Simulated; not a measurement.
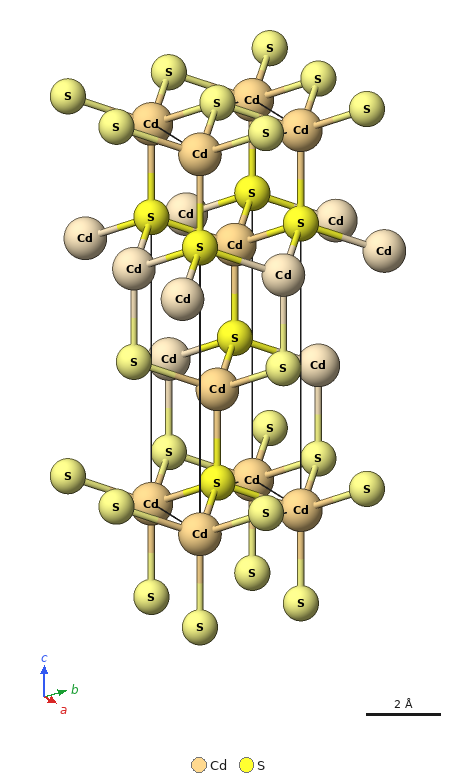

The input geometry (ball-and-stick view of the cell 3 times as large as that of the calculation, set on its symmetry axes, seen slightly off an axis; neighbours outside the cell are drawn fainter). Near neighbours in the crystal (not all of them lie inside the picture): Cd has 4 S at 2.58 to 2.60 Å; S has 4 Cd at 2.58 to 2.60 Å.

## Band-structure calculation of CdS (part 1 of 2)

- system: CdS (2 atoms in the cell)
- method: DFT, HSE06, plane waves, PAW, no spin polarisation (unnamed code)

The structure was built on a prototype by a generator. The geometry comes from this level: r2SCAN (a point of a series of strains). It belongs to a series of runs on one base structure; here: shear_111 strain +4.0%.

Output
```
Warning: output.stress: scf.convergence.dr2_threshold = 1e-7 eV (the SCF's general default) is looser than the 2e-10 eV advised for a printed stress (1e-10 eV for each atom of the cell: 2). What an SCF threshold leaves in a stress goes as its square root, and in the free energy as the threshold itself, and one threshold admits the most on a small cell: of the crystals measured, under no hybrid functional and no lock of the moments, on runs that ended without the residual-converged pass, on stresses that held no estimate of that error, the worst erred by over 100 MPa in a component at 1e-7 eV an atom and by under 5 at 1e-10. Set scf.convergence.dr2_threshold to 2e-10 eV or tighter. The threshold is an SCF's pass mark: one that does not reach it within its budget of iterations ends unconverged, or closes short of it on a stop that the run arms, and scf.convergence.dr2_threshold's page says what that costs each kind of run
Warning: output.stress: scf.exx.energy_threshold = 1e-6 eV is looser than the 2e-8 eV advised for a stress under a hybrid functional (1e-8 eV for each atom of the cell: 2). Every SCF of the exchange loop can meet its threshold on dr2 while the loop round them stops early: no threshold on dr2 bounds what that leaves in the stress. Set scf.exx.energy_threshold to 2e-8 eV or tighter. The threshold is the loop's pass mark: a loop that does not reach it within its budget of cycles ends unconverged, and scf.exx.energy_threshold's page has the law
scf.n_extra_bands = 4 over 13 filled bands (N_el = 26.0): the run solves 17 bands
Engine: dft, x86_64-unknown-linux-gnu
Pseudopotentials: kind: paw
Pseudopotential: Cd, paw, valence charge 20, recommended cutoff 420 eV (normal), Cd.paw
Pseudopotential: S, paw, valence charge 6, recommended cutoff 420 eV (normal), S.paw
Functional definition: HSE06
  parameter a = 0.25
  parameter omega = 0.11/bohr
  exchange = pbe_x - a*pbe_x_sr(omega) + a*exact_x_sr(omega)
  correlation = pbe_c
davidson cushion auto → on  (no smearing: the cushion is to keep the highest requested band from converging to the state above it; pin scf.eigensolver.cushion to override)
Crystal: 2 atoms, lattice volume = 52.815 Å³
Basis set: ecut = 420 eV, 1001 PW (Γ), exchange–correlation on 60×60×60 points (8 copies of the dense FFT grid, shifted against one another)
Bands: 17, of which v1, the nominal top of the filled ones, is band 13 counted from 1 (12 counted from 0)
Symmetry: 6 space group operations
Space group: R3m (ITA 160), of the structure as read, at distance tolerance 3.8e-5 Å
k-points: 32 of 216 (time reversal used)
Non-local potential: Cd, projectors of the file, l = 0: 3, l = 1: 2, l = 2: 2, l = 3: 1
Non-local potential: S, projectors of the file, l = 0: 2, l = 1: 2, l = 2: 2
PAW form: soft (Blöchl's): semilocal exchange-correlation on the pseudo side does not see the compensation charge
PAW frozen core: Cd, regenerated for the run's functional, and the local potential with it (the file was generated under x = pbe(κ = 0.804, μ = 0.2195149727645171), c = pbe(β = 0.06672455060314922))
PAW frozen core: S, regenerated for the run's functional, and the local potential with it (the file was generated under x = pbe(κ = 0.804, μ = 0.2195149727645171), c = pbe(β = 0.06672455060314922))
PAW one-centre angular grid: Cd, 590 points (default); XC on 64 Gauss nodes
PAW one-centre angular grid: S, 110 points (default); XC on 64 Gauss nodes
Initial density: superposition of atomic densities (neutral atoms: chi_scale 0, normalization atom), corrected by the library's trained network
Initial wavefunctions: pseudopotential atomic-orbital guess
Functional: x = pbe(κ = 0.804, μ = 0.2195149727645171), c = pbe(β = 0.06672455060314922), warm-up for x = pbe(κ = 0.804, μ = 0.2195149727645171) + 0.25 (exact − pbe) at short range (hse, ω = 0.20786987370883472 Å⁻¹), c = pbe(β = 0.06672455060314922); HSE06 as pw.x's `hse` composes it (authors' and Libxc's form: `xc: wpbeh`)
SCF iter   1: F=—  HF=-9157.813578 eV  |F-HF|=—  |Δ(HF+E_count)|=         —  Δρ=1.10e-3  dr2=7.87e-4  ethr=1.77e-3  ⟨swp⟩=8.2  Hψ=2659  notcnv=0
preconditioner: auto → none  [insulator: Δε(μ)=0.928 eV  Ē_g=12.098 eV  n_scr=14 (ndim 8)  ℏωp=21.7 eV  f_vac=0.147]
iter 2 solved again at ethr=7.29e-8 eV; its pass at ethr=3.03e-6 eV (dr2=1.89e-5 eV) is discarded
SCF iter   2: F=-9157.813612 eV  HF=-9157.813581 eV  |F-HF|=3.06e-5  |Δ(HF+E_count)|=   3.01e-6  Δρ=2.21e-4  dr2=1.88e-5  ethr=7.29e-8  ⟨swp⟩=2.9  Hψ=3117  notcnv=0  defer=1
SCF 1 stopped early in 2 iterations: F = -9157.813612 eV  dr2 = 1.88e-5
  greatest PAW one-centre occupation: 1.000 electrons in one spin orbital (limit 2), on the Cd atom at site 0 (counted from 0), in its partial waves of l = 0
Initial density: handed on by an earlier stage of this run
Initial wavefunctions: those handed on with the density
Functional: x = pbe(κ = 0.804, μ = 0.2195149727645171) + 0.25 (exact − pbe) at short range (hse, ω = 0.20786987370883472 Å⁻¹), c = pbe(β = 0.06672455060314922); HSE06 as pw.x's `hse` composes it (authors' and Libxc's form: `xc: wpbeh`)
Exchange kernel: α = 0.2500, screened, ω = 0.2079 Å⁻¹, Wigner–Seitz truncation, v(0) = 1046.7942 eV·Å³, q-mesh 6×6×6, nearest image of the exchange supercell L = 24.94 Å, pair-density grid 18×18×18, without the augmentation charges, whose exchange is taken in its separable form by FFT convolution over the k-point mesh (sized by the pseudopotential files, 24×24×24 at the most), smooth part of the exact exchange by density-matrix convolution
Frozen-core exchange: fock
SCF iter   1: F=—  HF=-9162.169743 eV  |F-HF|=—  |Δ(HF+E_count)|=         —  Δρ=6.56e-3  dr2=1.81e-2  ethr=7.24e-7  ⟨swp⟩=6.8  Hψ=2901  notcnv=0
preconditioner: auto → none  [insulator: Δε(μ)=1.895 eV  Ē_g=14.123 eV  n_scr=14 (ndim 8)  ℏωp=21.7 eV  f_vac=0.146]
SCF iter   2: F=—  HF=-9162.164980 eV  |F-HF|=—  |Δ(HF+E_count)|=   4.76e-3  Δρ=2.35e-3  dr2=2.12e-3  ethr=7.24e-7  ⟨swp⟩=4.0  Hψ=2136  notcnv=0
SCF iter   3: F=—  HF=-9162.172129 eV  |F-HF|=—  |Δ(HF+E_count)|=   7.15e-3  Δρ=1.58e-3  dr2=9.21e-4  ethr=7.24e-7  ⟨swp⟩=4.1  Hψ=2037  notcnv=0
SCF iter   4: F=—  HF=-9162.171924 eV  |F-HF|=—  |Δ(HF+E_count)|=   2.05e-4  Δρ=3.83e-4  dr2=5.75e-5  ethr=7.24e-7  ⟨swp⟩=3.0  Hψ=1586  notcnv=0
SCF iter   5: F=—  HF=-9162.172034 eV  |F-HF|=—  |Δ(HF+E_count)|=   1.10e-4  Δρ=1.76e-4  dr2=1.60e-5  ethr=1.71e-7  ⟨swp⟩=3.5  Hψ=1470  notcnv=0
SCF iter   6: F=-9162.172030 eV  HF=-9162.172030 eV  |F-HF|=4.72e-8  |Δ(HF+E_count)|=   4.03e-6  Δρ=2.83e-5  dr2=1.30e-6  ethr=5.81e-8  ⟨swp⟩=3.0  Hψ=1530  notcnv=0
SCF 2 stopped early in 6 iterations: F = -9162.172030 eV  dr2 = 1.30e-6
  Residual-converged pass: ⟨swp⟩=3.8  Hψ=1517  notcnv=0  max |occ|·‖R‖ = 6.6e-6 eV (tolerance 6.7e-6 eV)  dr2=1.30e-6  dr2_onsite=1.29e-8  max |Δocc| = 0.0e0
  greatest PAW one-centre occupation: 1.001 electrons in one spin orbital (limit 2), on the Cd atom at site 0 (counted from 0), in its partial waves of l = 1
hybrid outer 1: dexx = +8.335e-3 eV, tail = 2.42e-5 eV
Exchange kernel: α = 0.2500, screened, ω = 0.2079 Å⁻¹, Wigner–Seitz truncation, v(0) = 1046.7942 eV·Å³, q-mesh 6×6×6, nearest image of the exchange supercell L = 24.94 Å, pair-density grid 18×18×18, without the augmentation charges, whose exchange is taken in its separable form by FFT convolution over the k-point mesh (sized by the pseudopotential files, 24×24×24 at the most), smooth part of the exact exchange by density-matrix convolution
Frozen-core exchange: fock
SCF iter   1: F=—  HF=-9162.172060 eV  |F-HF|=—  |Δ(HF+E_count)|=         —  Δρ=4.62e-5  dr2=2.70e-7  ethr=4.65e-7  ⟨swp⟩=3.0  Hψ=1351  notcnv=0
preconditioner: auto → none  [insulator: Δε(μ)=1.936 eV  Ē_g=14.065 eV  n_scr=14 (ndim 8)  ℏωp=21.7 eV  f_vac=0.150]
SCF iter   2: F=—  HF=-9162.172060 eV  |F-HF|=—  |Δ(HF+E_count)|=  7.86e-10  Δρ=1.71e-5  dr2=8.34e-8  ethr=9.67e-10  ⟨swp⟩=3.9  Hψ=1777  notcnv=0
SCF iter   3: F=—  HF=-9162.172060 eV  |F-HF|=—  |Δ(HF+E_count)|=   1.57e-8  Δρ=4.10e-6  dr2=1.89e-8  ethr=2.51e-10  ⟨swp⟩=3.0  Hψ=1578  notcnv=0
SCF iter   4: F=—  HF=-9162.172060 eV  |F-HF|=—  |Δ(HF+E_count)|=   8.40e-8  Δρ=3.09e-6  dr2=7.81e-9  ethr=1.64e-11  ⟨swp⟩=4.5  Hψ=1907  notcnv=0  defer=4
SCF iter   5: F=-9162.172060 eV  HF=-9162.172060 eV  |F-HF|=5.38e-10  |Δ(HF+E_count)|=   2.42e-9  Δρ=1.27e-6  dr2=6.14e-10  ethr=1.64e-11  ⟨swp⟩=3.0  Hψ=1471  notcnv=0
SCF 3 converged in 5 iterations: F = -9162.172060 eV  dr2 = 6.14e-10
  Residual-converged pass: ⟨swp⟩=3.0  Hψ=1326  notcnv=0  max |occ|·‖R‖ = 4.3e-7 eV (tolerance 4.4e-7 eV)  dr2=6.19e-10  dr2_onsite=9.26e-11  max |Δocc| = 0.0e0
```

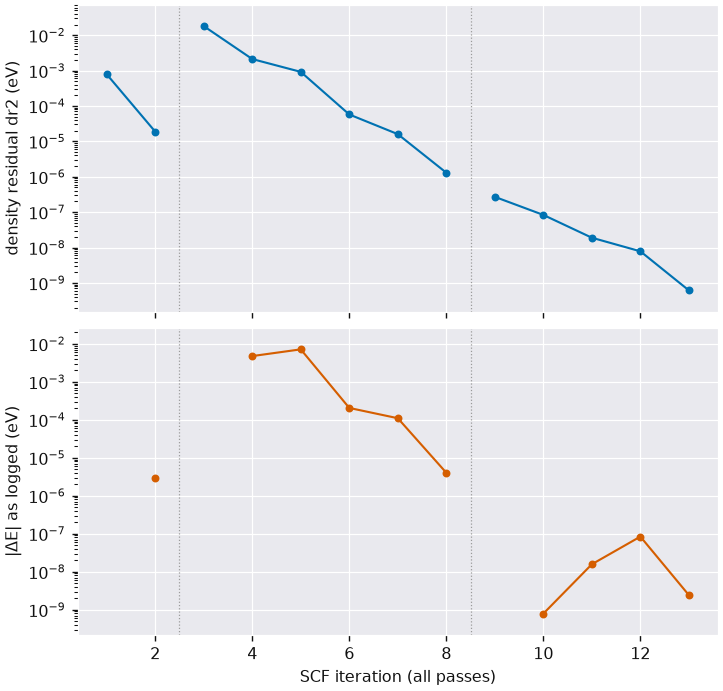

Convergence of the self-consistent field: density residual dr2 and size of the energy change against the SCF iteration. The run starts with a semilocal functional; after that each stretch between dotted lines is one SCF of the hybrid functional between two exact rebuilds of the exchange operator by the outer loop. Early passes are stopped at a loose threshold. The passes take 2, 6 and 5 iterations.

```
hybrid outer 2: dexx = +2.124e-7 eV, tail = 2.15e-8 eV, Δε = 2.41e-3 eV (about 8.44e-5 eV left of the loop's levels), ΔF = 8.79e-4 eV/Å (tail 4.35e-4)
NSCF: frozen V_eff on 6 k-points
hybrid SCF converged: 2 outer / 11 inner (+2 warm-up), last move |dexx| = 2.12e-7 eV, tail = 2.15e-8 eV
Stability not checked: this state was not tested for a lower state beside it, because the functional holds exact exchange (a hybrid, or Hartree-Fock), whose exchange loop this test does not read (fock_operator; see scf.lower_state_search)
Free energy (F): -9162.172060 eV
Frozen-core exchange: fock
Harris-Foulkes:  -9162.172060 eV  (|F-HF|=5.38e-10)
Internal energy: -9162.172060 eV  (E = F + TS)
E sigma→0 (E₀):  -9162.172060 eV
Fermi energy:    5.476410 eV
--- Per-component energies (eV) ---
  E_band       = -588.510990
  E_kinetic    = 611.226697
  E_local      = -4108.126533  (includes V_loc(G=0)·N_el)
  E_nonlocal   = 62.933835
  E_hartree    = 1884.338779
  E_xc         = -218.385752
  E_vxc        = -244.856263  (∫ρ·V_xc dr)
  E_exx        = -99.531867  (= α·E_x^exact, valence–valence)
  E_paw        = -4644.598683  (= ΣΔE_a)
  E_vpaw       = -479.305490  (= ΣTr[D̂ρ^β])
  E_aug_tail   = 0.000015  (compensation charges beyond the density's cutoff)
  E_ewald      = -2649.333195
  E_core_change = -0.695354  (= ΣΔE_core)
  E_smearing   = -0.000000  (= −TS)
  E_closure    = -0.000000  (closes the sum)
  Σ components = -9162.172060   (vs F -9162.172060, Δ=0.00e0)
--- Forces (eV/Å), atoms counted from 1 ---
  atom   1  Cd    -0.00545283    -0.00545283    -0.00545283
  atom   2  S      0.00542274     0.00542274     0.00542274
  max |Σ_I F_I| component: 3.01e-5 eV/Å
--- Stress (GPa, compression-positive) ---
       -1.986564      -0.753471      -0.753471
       -0.753471      -1.986564      -0.753471
       -0.753471      -0.753471      -1.986564
  P = ⅓ Tr σ = -1.9866 GPa (-19.866 kbar)
--- Band table (eV; the first three rows and the last of 32) ---
  k-point 0: bands = ["-100.8236", "-60.5579", "-60.5579", "-60.5538", "-7.7411", "-3.2883", "-3.2789", "-3.2789", "-2.8806", "-2.8806", "5.3178", "5.4764", "5.4764", "7.4126", "12.8309", "13.2885", "13.2885"]
```

The HSE06 single point behind this (2 atoms in its input) took 3.9 min (wall time) on 2 threads (processor not recorded). The command was `dft run input.yaml --threads 2 --pin off --max-ram 2211MiB --backend cpu --events-out ev --progress --plain --runs-dir out`. The unnamed code was a development build.
